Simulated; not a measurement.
Given this structure, the geometry relaxed with DFT, PBEsol, plane waves (420 eV) with PAW, scalar-relativistic; the starting structure was generated, so it need not be a known form of this composition, written in its standard cell:

```yaml
crystal:
  lattice:
    - [3.90233, 0.00000, 0.00000]
    - [-1.95116, 3.37951, 0.00000]
    - [0.00000, 0.00000, 2.40409]
  atoms:
    - { symbol: Co, position: [0.00000, 0.00000, 0.00000] }
    - { symbol: Co, position: [0.33333, 0.66667, 0.50000] }
    - { symbol: Co, position: [0.66667, 0.33333, 0.50000] }
```

**Predict the [001] zone-axis pattern (120 kV, kinematic, B = 1 Å²).**

The spots form a hexagonal net with both shortest vectors at d = 1.95 Å, 60.0° apart. They are 2 -1 0 and 1 1 0. The pattern has symmetry 6mm. Reflections such as 0 1 0, 1 -1 0, 1 0 0 are allowed by the space group alone, but for these atoms absent or too weak to see.

Strongest reflections with d > 0.80 Å, one of each family (|F|² from tabulated Gaussian fits of the electron scattering factors, times a small damping for the curvature of the Ewald sphere):

```tsv
hkl	d (Å)	I (strongest = 100)
2 -1 0	1.951	100
3 0 0	1.127	25
4 -2 0	0.976	15
```

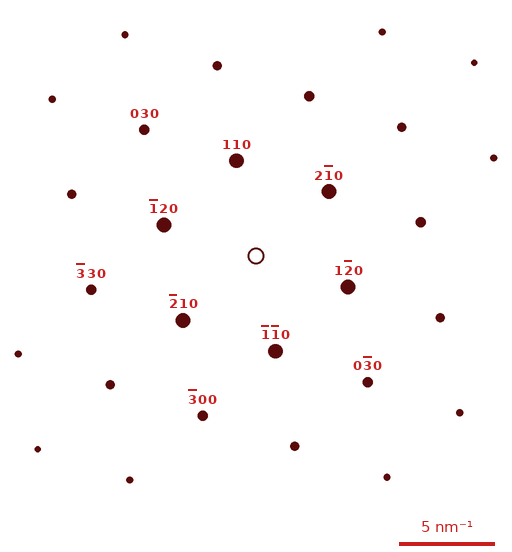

Calculated pattern, seen from the source side with [001] pointing towards the source.

The PBEsol relaxation behind this (3 atoms in its input) took 49 s (wall time) on 2 threads of Arm Neoverse V1, with a peak memory of 0.42 GiB. Launch command: `dft run input.yaml --threads 2 --pin off --max-ram 5120MiB --backend cpu --events-out ev --progress --plain --runs-dir out`. The host was shared, so the time is rough. The program was a development build.
